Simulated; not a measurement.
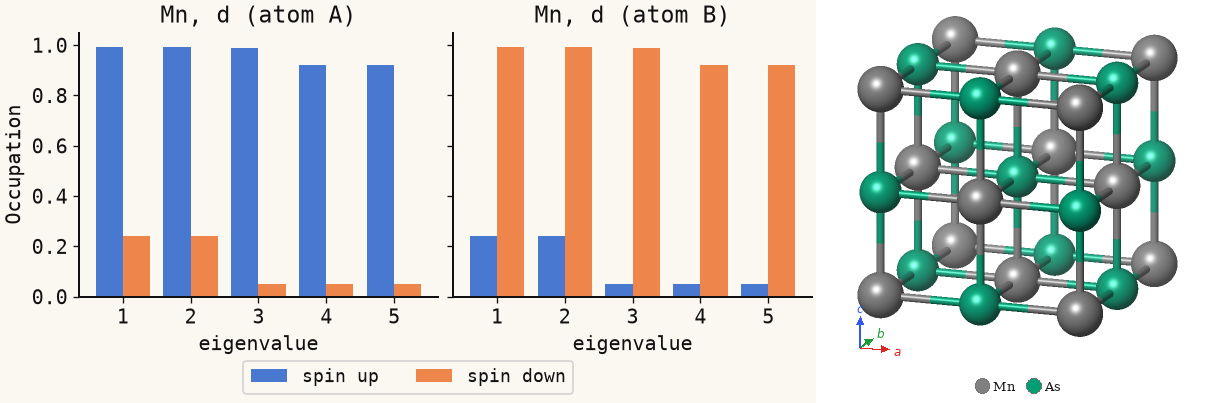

Eigenvalues of the local occupation matrix of the d shell, one panel for each unlike atom (Löwdin-orthogonalised atomic projectors). The structure is drawn too.

System: MnAs, space group Fm-3m (No. 225), 4 atoms in the cell.

Method: DFT with PBE, PAW plane waves, Ueff = 2.17 eV on Mn d, spin-polarised, 6×6×6 k mesh, 420 eV cutoff, Fermi-Dirac smearing of 0.04 eV.

### How many states of the shell are filled, counting eigenvalues over 0.6?

Counting eigenvalues over 0.6 as filled, Mn (atom A) has 5 filled d states (d⁵), 5 up and 0 down, high spin; the eigenvalues sum to 5.5; Mn (atom B) has 5 filled d states (d⁵), 0 up and 5 down, high spin; the eigenvalues sum to 5.5. The small eigenvalues come from mixing with neighbours' orbitals.

This magnetic state lies 178 meV an atom above the lowest one found. The structure was built from a prototype or by substitution, so it need not be a known phase.

Run time: the run behind this (4 atoms in its input) took 46 s on one thread (processor not recorded). The program was a development build.
